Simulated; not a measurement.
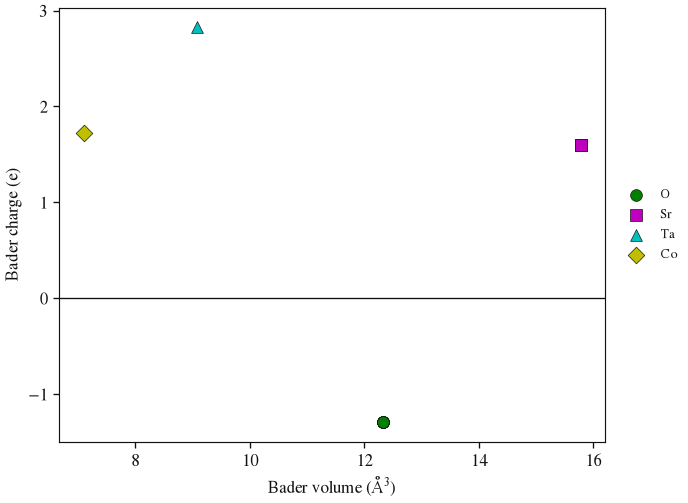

What does the plot show?

Bader charges of the atoms (positive: electrons lost), against the volumes of their basins. System: Sr$_{2}$TaCoO$_{6}$, space group Fm-3m (No. 225), 10 atoms in the cell, a structure borrowed from another compound. Method: DFT with PBE, PAW plane waves, Ueff = 3.62 eV on Co d, spin-polarised, 5×5×5 k mesh.

The Bader charges are Ta +2.82 e, Co +1.72 e, Sr +1.59 e and O −1.29 e. Summed over the cell, Sr gives up most (3.2 e) and O takes most (7.7 e). Sr has the largest basins, 15.8 Å³ on average, and Co the smallest, 7.1 Å³.

This magnetic state lies 61 meV an atom above the lowest one found. The structure was built from a prototype or by substitution, so it need not be a known phase. The atoms aren't at rest in this cell (largest force 1.4 eV/Å), so the relaxed material can differ. The cell is at 7 GPa in this functional. Spin-orbit coupling is left out, which matters for Ta.

The run behind this (10 atoms in its input) took 6.7 min of wall time on 2 threads (processor not recorded). Command: `dft run input.yaml --threads 2 --pin off --max-ram 5120MiB --backend cpu --events-out ev --progress --plain --runs-dir out`. The program was a development build.
